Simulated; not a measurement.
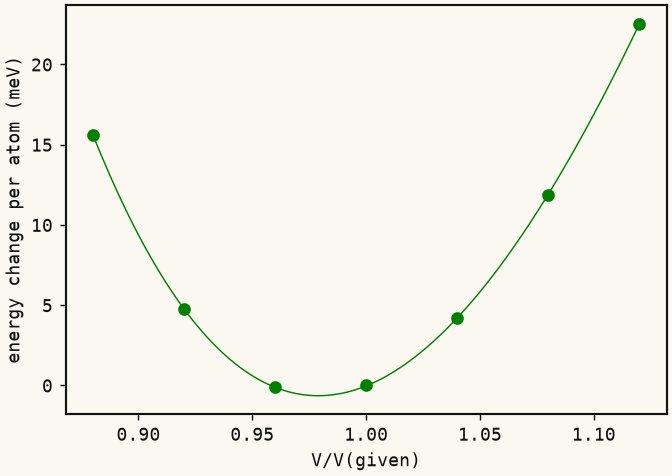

The plot gives the computed energy change per atom against V/V(given) for Ca, space group Pm-3m (No. 221).

Cell as given: a = 3.612 Å, b = 3.612 Å, c = 3.612 Å, α = 90.00°, β = 90.00°, γ = 90.00°; 1 atom.

Computed with an electronic-structure code: plane-wave DFT, scalar-relativistic PAW made under PBE with cores redone for the functional, no dispersion; the given relaxed cell is scaled uniformly, energy at zero smearing counts from the unscaled cell, pressure at the given Fermi-Dirac smearing is positive in compression. Level: RPBE, no spin polarisation.

wave cutoff 420 eV; smearing width 0.1 eV; k mesh 10×10×10.

V(given) is 47.12 Å³/atom.

> How stiff is the solid, and where is its volume at rest?

A third-order Birch–Murnaghan fit gives V0 = 46.13 Å³/atom, B0 = 9.47 GPa and B′ = 3.4.

Run times: 7 timed runs behind this (RPBE equation of state) took 0.35 to 0.63 s of wall time each (median 0.46 s), on 2 threads of Intel Xeon 6975P-C (Granite Rapids). The hosts were shared, and the program was a development build.
